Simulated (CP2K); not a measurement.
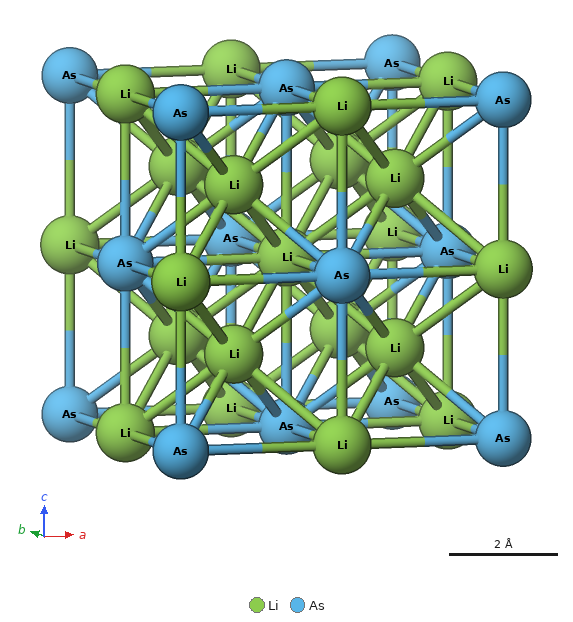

Figure 1. The structure (ball-and-stick view of the cell 4 times as large as that of the calculation, set on its symmetry axes, seen slightly off an axis).

**Single-point calculation, with input and output: Li3As**

- system: Li3As (4 atoms in the cell)
- method: DFT, PBE, Gaussian and plane waves, basis DZVP-MOLOPT-SR-GTH, GTH potentials (CP2K 2026.2)

The structure was built on a prototype by a generator. The geometry comes from this level: r2SCAN (a point of a series of volumes). It belongs to a series of runs on one base structure; here: volume +12%.

## Input
```
&GLOBAL
 PROJECT run
 RUN_TYPE ENERGY_FORCE
 PRINT_LEVEL LOW
&END GLOBAL
&FORCE_EVAL
 METHOD QS
 STRESS_TENSOR ANALYTICAL
 &DFT
  BASIS_SET_FILE_NAME BASIS_MOLOPT
  POTENTIAL_FILE_NAME GTH_POTENTIALS
  &QS
   EXTRAPOLATION USE_GUESS
  &END QS
  &MGRID
   CUTOFF 500
   REL_CUTOFF 50
  &END MGRID
  &XC
   &XC_FUNCTIONAL PBE
   &END XC_FUNCTIONAL
  &END XC
  &KPOINTS
   SCHEME MONKHORST-PACK 5 5 5
   SYMMETRY F
   FULL_GRID F
  &END KPOINTS
  &SCF
   ADDED_MOS 10
   EPS_SCF 1e-6
   MAX_SCF 80
   &DIAGONALIZATION
   &END DIAGONALIZATION
   &MIXING
    METHOD BROYDEN_MIXING
    ALPHA 0.3
   &END MIXING
   &SMEAR
    METHOD FERMI_DIRAC
    ELECTRONIC_TEMPERATURE [K] 232
   &END SMEAR
   &PRINT
    &ITERATION_INFO
    &END ITERATION_INFO
   &END PRINT
  &END SCF
 &END DFT
 &SUBSYS
  &CELL
   A 4.48507438 0.00000000 0.00000000
   B 2.24253719 3.88418835 0.00000000
   C 2.24253719 1.29472945 3.66204790
  &END CELL
  &COORD
   SCALED
   Li 0.25000000 0.25000000 0.25000000
   Li 0.75000000 0.75000000 0.75000000
   Li 0.50000000 0.50000000 0.50000000
   As 0.00000000 -0.00000000 -0.00000000
  &END COORD
  &KIND Li
   BASIS_SET DZVP-MOLOPT-SR-GTH
   POTENTIAL GTH-PBE
  &END KIND
  &KIND As
   BASIS_SET DZVP-MOLOPT-SR-GTH
   POTENTIAL GTH-PBE
  &END KIND
 &END SUBSYS
 &PRINT
  &STRESS_TENSOR
  &END STRESS_TENSOR
  &FORCES
  &END FORCES
 &END PRINT
&END FORCE_EVAL
```

Run on 2 threads of Arm Neoverse V1, 24 GiB of memory available, shared host.

Launch command:
```bash
cp2k.psmp -i run.inp
```

## Output
```
b6g6c9

 CP2K| version string:                                       CP2K version 2026.2
 CP2K|            -lib tblite libvori libbqb
 CP2K| Input file name                                                   run.inp

 GLOBAL| Force Environment number                                              1
 GLOBAL| Cholesky decomposition library                                ScaLAPACK
 GLOBAL| Direct generalized diagonalization requested                          F
 GLOBAL| Matrix multiplication library                                 ScaLAPACK

 GENERATE|  Preliminary Number of Bonds generated:                             0
 GENERATE|  Achieved consistency in connectivity generation.

 *******************************************************************************
 *******************************************************************************
 **                                                                           **
 **     #####                         ##              ##                      **
 **    ##   ##            ##          ##              ##                      **
 **   ##     ##                       ##            ######                    **
 **   ##     ##  ##   ##  ##   #####  ##  ##   ####   ##    #####    #####    **
 **   ##     ##  ##   ##  ##  ##      ## ##   ##      ##   ##   ##  ##   ##   **
 **   ##  ## ##  ##   ##  ##  ##      ####     ###    ##   ######   ######    **
 **    ##  ###   ##   ##  ##  ##      ## ##      ##   ##   ##       ##        **
 **     #######   #####   ##   #####  ##  ##  ####    ##    #####   ##        **
 **           ##                                                    ##        **
 **                                                                           **
 **                                                ... make the atoms dance   **
 **                                                                           **
 **                      J. Chem. Phys. 152, 194103 (2020)                    **
 **                                                                           **
 *******************************************************************************

 TOTAL NUMBERS AND MAXIMUM NUMBERS

  Total number of            - Atomic kinds:                                   2
                             - Atoms:                                          4
                             - Shell sets:                                     4
                             - Shells:                                        17
                             - Primitive Cartesian functions:                 19
                             - Cartesian basis functions:                     32
                             - Spherical basis functions:                     31

  Maximum angular momentum of- Orbital basis functions:                        2
                             - Local part of the GTH pseudopotential:          6
                             - Non-local part of the GTH pseudopotential:      4

 SCF PARAMETERS         Density guess:                                    ATOMIC
                        --------------------------------------------------------
                        max_scf:                                              80
                        max_scf_history:                                       0
                        max_diis:                                              4
                        --------------------------------------------------------
                        eps_scf:                                        1.00E-06
                        eps_scf_history:                                0.00E+00
                        eps_diis:                                       1.00E-01
                        eps_eigval:                                     1.00E-05
                        --------------------------------------------------------
                        level_shift [a.u.]:                             0.000000
                        added MOs                                        10    0
                        --------------------------------------------------------
                        Mixing method:                            BROYDEN_MIXING
                                                charge density mixing in g-space
                        --------------------------------------------------------
                        Smear method:                                FERMI_DIRAC
                        Electronic temperature [K]:                        232.0
                        Electronic temperature [a.u.]:                  7.35E-04
                        Accuracy threshold:                             1.00E-10
                        --------------------------------------------------------
                        No outer SCF

 Extrapolation method: initial_guess

 Number of electrons:                                                         14
 Number of occupied orbitals:                                                  7
 Number of molecular orbitals:                                                17

 Number of orbital functions:                                                 31
 Number of independent orbital functions:                                     31

 SCF WAVEFUNCTION OPTIMIZATION

  ------------------------------------------------------------------------------
     1 NoMix/Diag. 0.30E+00    1.2     0.81392172       -29.0739403995 -2.91E+01
     2 Broy./Diag. 0.30E+00    1.9     0.04812267       -28.7613499282  3.13E-01
     3 Broy./Diag. 0.30E+00    1.9     0.04846129       -28.8189519203 -5.76E-02
     4 Broy./Diag. 0.30E+00    1.9     0.01426811       -28.8351885971 -1.62E-02
     5 Broy./Diag. 0.30E+00    1.9     0.00096858       -28.8237839954  1.14E-02
     6 Broy./Diag. 0.30E+00    1.9     0.00044944       -28.8239433590 -1.59E-04
     7 Broy./Diag. 0.30E+00    1.9     0.00003696       -28.8241862601 -2.43E-04
     8 Broy./Diag. 0.30E+00    1.9     0.00004315       -28.8241270321  5.92E-05
     9 Broy./Diag. 0.30E+00    1.9     0.00006896       -28.8241031022  2.39E-05
    10 Broy./Diag. 0.30E+00    1.9     0.00000032       -28.8241074782 -4.38E-06

  *** SCF run converged in    10 steps ***

  Electronic density on regular grids:        -13.9999999993        0.0000000007
  Core density on regular grids:               13.9999999971       -0.0000000029
  Total charge density on r-space grids:       -0.0000000022
  Total charge density g-space grids:          -0.0000000022

  Overlap energy of the core charge distribution:               0.00000000000006
  Self energy of the core charge distribution:                -32.60364804925015
  Core Hamiltonian energy:                                      4.01444911907431
  Hartree energy:                                               6.92126428085663
  Exchange-correlation energy:                                 -7.15617282889382
  Electronic entropic energy:                                  -0.00000000000000
  Fermi energy:                                                 0.11268042652734

  Total energy:                                               -28.82410747821298
  Total energy (extrapolated to T->0):                        -28.82410747821298

 ENERGY| Total FORCE_EVAL ( QS ) energy [hartree]            -28.824107804816229

 FORCES| Atomic forces [hartree/bohr]
 FORCES|   Atom     x               y               z               |f|
 FORCES|      1  1.40957126E-08  5.88096486E-09  2.64275739E-09   1.55002913E-08
 FORCES|      2 -1.40957217E-08 -5.88096517E-09 -2.64275803E-09   1.55002997E-08
 FORCES|      3  8.46113967E-17 -4.26599217E-15  2.08652741E-16   4.27192980E-15
 FORCES|      4  1.00980536E-15 -5.89003719E-16  4.81301253E-15   4.95295082E-15
 FORCES| Sum    -7.94787533E-15 -5.15945083E-15  4.38361920E-15
 FORCES| Total atomic force                                       1.04405351E-14

 STRESS| Analytical stress tensor [bar]
 STRESS|                        x                   y                   z
 STRESS|      x       -3.04902969824E+04   5.10543494571E-01   3.61008747542E-01
 STRESS|      y        5.10543494571E-01  -3.04909574131E+04   7.88040140666E-02
 STRESS|      z        3.61008747542E-01   7.88040140666E-02  -3.04908712981E+04
 STRESS| 1/3 Trace                                            -3.04907085646E+04
 STRESS| Determinant                                          -2.83467028090E+13

 STRESS| Eigenvectors and eigenvalues of the analytical stress tensor [bar]
 STRESS|                        1                   2                   3
 STRESS| Eigenvalues  -3.04912709252E+04  -3.04909648866E+04  -3.04898898819E+04
 STRESS|      x          -0.530791186219     -0.129421934194      0.837562343699
 STRESS|      y           0.782641739830     -0.454028422175      0.425828720184
 STRESS|      z           0.325165532781      0.881537381401      0.342285292533
```

## Summary

```tsv
quantity	value
outcome	converged
space group (tolerance 0.01 Å)	Fm-3m (225)
free energy	−784.3439 eV
pressure	−3.05 GPa
largest force (length of the vector)	under 0.001 eV/Å
wall time	22 s (CPU time 41 s)
peak memory	0.32 GiB
```
